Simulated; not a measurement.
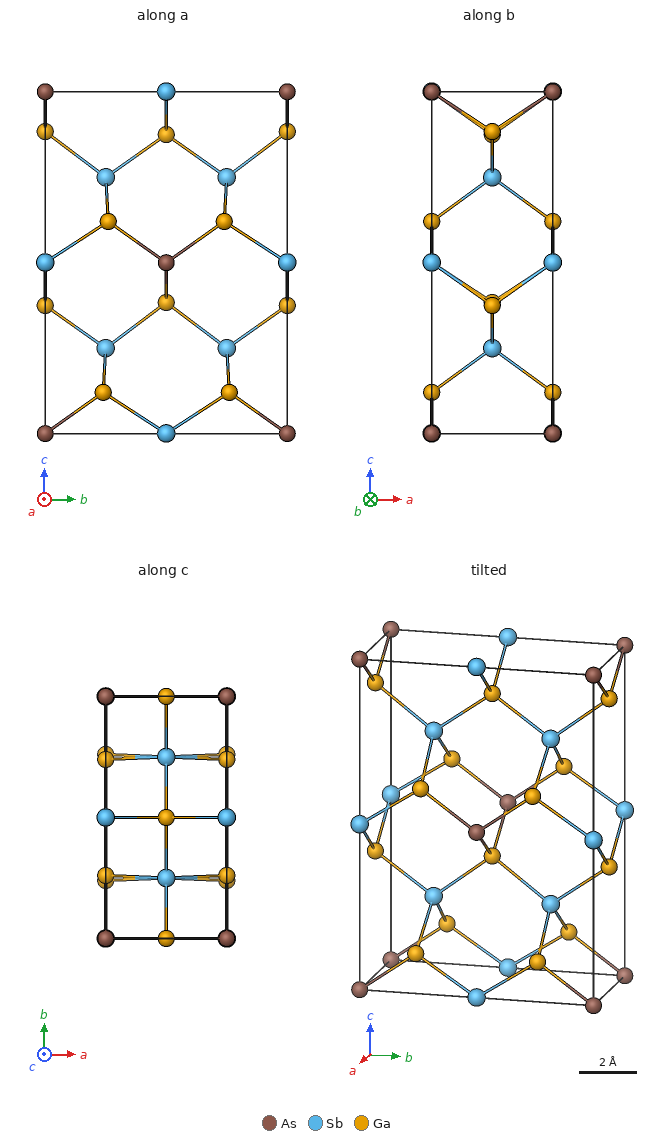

Drawn in the ball-and-stick manner and seen along the a axis, along the b axis, along the c axis and slightly off an axis. Lines trace the edges of the conventional unit cell.

Lattice parameters: a = 4.2625 Å, b = 8.5207 Å, c = 12.0320 Å, α = 90.000°, β = 90.000°, γ = 90.000°.

Give the structure in the form of a CIF in P1 with every atom of the cell, with free fractional coordinates to two decimals.

Answer.
```cif
data_structure
_symmetry_space_group_name_H-M 'P 1'
_symmetry_Int_Tables_number 1
_cell_length_a 4.2625
_cell_length_b 8.5207
_cell_length_c 12.0320
_cell_angle_alpha 90.000
_cell_angle_beta 90.000
_cell_angle_gamma 90.000
_cell_volume 437.00
loop_
_atom_site_label
_atom_site_type_symbol
_atom_site_fract_x
_atom_site_fract_y
_atom_site_fract_z
_atom_site_occupancy
As1 As 0.00 0.50 0.50 1
Sb1 Sb 0.50 0.25 0.75 1
Sb2 Sb 0.50 0.75 0.75 1
Sb3 Sb 0.00 0.50 0.00 1
Ga1 Ga 0.50 0.50 0.38 1
Ga2 Ga 0.00 0.76 0.12 1
Ga3 Ga 0.00 0.24 0.12 1
Ga4 Ga 0.50 0.50 0.87 1
As2 As 0.00 0.00 0.00 1
Sb4 Sb 0.50 0.75 0.25 1
Sb5 Sb 0.50 0.25 0.25 1
Sb6 Sb 0.00 0.00 0.50 1
Ga5 Ga 0.50 0.00 0.88 1
Ga6 Ga 0.00 0.26 0.62 1
Ga7 Ga 0.00 0.74 0.62 1
Ga8 Ga 0.50 0.00 0.37 1
```

Origin of the cell: a structure type filled with these elements by a generator (whether the compound takes this form wasn't checked). Earlier steps of the study, as a rule a relaxation of our own, may have changed the cell and positions, so they can lie some per cent off the listed ones. A calculation with the program used it as input.
